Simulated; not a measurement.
System: CdSnAs2.

```cif
data_structure
_symmetry_space_group_name_H-M 'P 1'
_symmetry_Int_Tables_number 1
_cell_length_a 8.5706
_cell_length_b 7.4195
_cell_length_c 7.0442
_cell_angle_alpha 90.003
_cell_angle_beta 90.006
_cell_angle_gamma 89.996
_cell_volume 447.93
loop_
_atom_site_label
_atom_site_type_symbol
_atom_site_fract_x
_atom_site_fract_y
_atom_site_fract_z
_atom_site_occupancy
Cd1 Cd 0.00062 0.31387 0.98999 1
Sn1 Sn 0.25054 0.83048 0.00001 1
Sn2 Sn 0.25039 0.14646 0.50008 1
Cd2 Cd 0.00090 0.66314 0.48999 1
As1 As 0.00039 0.32598 0.61751 1
As2 As 0.25090 0.81650 0.62685 1
As3 As 0.25060 0.16046 0.12687 1
As4 As 0.00056 0.65101 0.11752 1
Cd3 Cd 0.50062 0.31384 0.99001 1
Sn3 Sn 0.75051 0.83050 0.00007 1
Sn4 Sn 0.75037 0.14645 0.50008 1
Cd4 Cd 0.50094 0.66312 0.48995 1
As5 As 0.50038 0.32600 0.61751 1
As6 As 0.75090 0.81651 0.62692 1
As7 As 0.75062 0.16049 0.12690 1
As8 As 0.50055 0.65099 0.11747 1
```

Space group Pmc2₁ (the run itself found P1); started from the II-IV-V2 ordering on wurtzite lattice prototype, which need not be the ambient phase; changed on purpose from its base cell (shaken).

Theory: DFT, PBEsol, plane waves, PAW.

Question: Predict the valence pseudo-density and electron localisation function between the atoms.

Answer: Sn–As (2.61 Å): ρ at the midpoint is about 0.46 e/Å³; the ELF peaks at about 0.75 in the valence shell of As, 1.1 Å from its nucleus, and is about 0.65 at the midpoint.
Sn–As (2.63 Å): the density is about 0.44 e/Å³ at the midpoint; the ELF peaks at about 0.75 in the valence shell of As, 1.2 Å from its nucleus, and is about 0.65 at the midpoint.

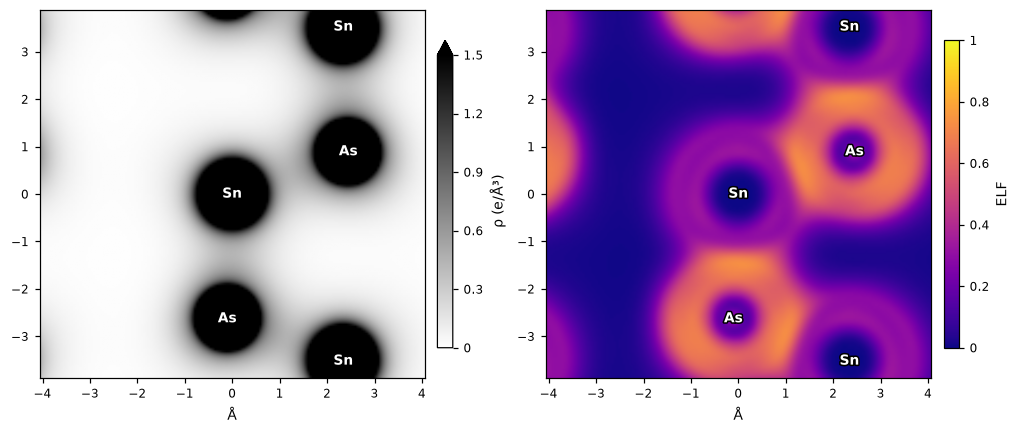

Computed valence pseudo-density and electron localisation function on the (100) plane of the calculation cell, in this order. 

The PBEsol relaxation behind this (16 atoms in its input) took 52 s on one NVIDIA H100 GPU, with 2 threads of AMD EPYC 7R13 (Zen 3). The host was shared with other jobs. The program was a development build.
